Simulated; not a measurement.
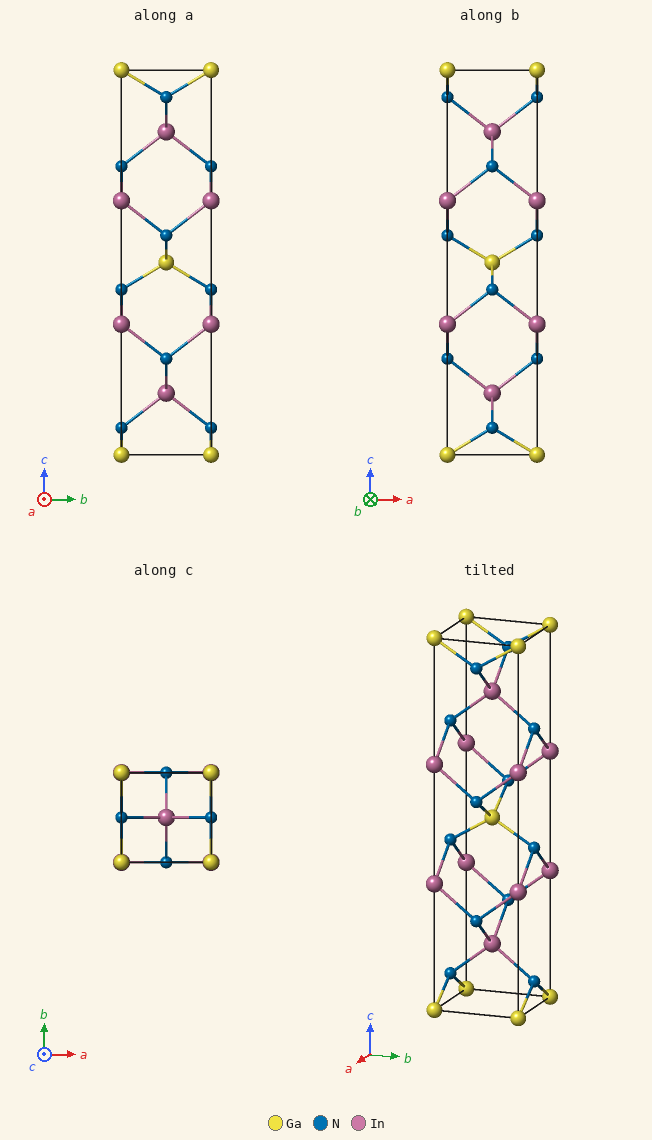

View along the a axis, along the b axis, along the c axis and slightly off an axis, drawn as a ball-and-stick model. Thin lines show the conventional unit cell, with boundary atoms drawn in all their periodic places.

Lattice parameters: a = 3.4019 Å, b = 3.4019 Å, c = 14.6053 Å, α = 90.000°, β = 90.000°, γ = 90.000°.

Question: Give the structure in the form of a CIF in P1 with every atom of the cell, with free fractional coordinates to two decimals.

Answer:
```cif
data_structure
_symmetry_space_group_name_H-M 'P 1'
_symmetry_Int_Tables_number 1
_cell_length_a 3.4019
_cell_length_b 3.4019
_cell_length_c 14.6053
_cell_angle_alpha 90.000
_cell_angle_beta 90.000
_cell_angle_gamma 90.000
_cell_volume 169.02
loop_
_atom_site_label
_atom_site_type_symbol
_atom_site_fract_x
_atom_site_fract_y
_atom_site_fract_z
_atom_site_occupancy
Ga1 Ga 0.00 0.00 0.00 1
N1 N 0.50 0.00 0.43 1
In1 In 0.00 0.00 0.34 1
N2 N 0.00 0.50 0.25 1
In2 In 0.50 0.50 0.16 1
N3 N 0.50 0.00 0.07 1
Ga2 Ga 0.50 0.50 0.50 1
N4 N 0.00 0.50 0.93 1
In3 In 0.50 0.50 0.84 1
N5 N 0.50 0.00 0.75 1
In4 In 0.00 0.00 0.66 1
N6 N 0.00 0.50 0.57 1
```

The structure was taken from a structure type filled with these elements by a generator (whether the compound takes this form wasn't checked). Earlier steps of the study may have refined or changed the cell and positions. The program was used for an electronic-structure calculation on it.

The r2SCAN single point behind this (6 atoms in its input) took 18 s (wall time) on 4 threads of Arm Neoverse V2, with a peak memory of 0.67 GiB. The command was `dft run input.yaml --threads 4 --pin off --max-ram 6451MiB --backend cpu --events-out ev --progress --plain --runs-dir out`. The host was shared, and the program was a development build.
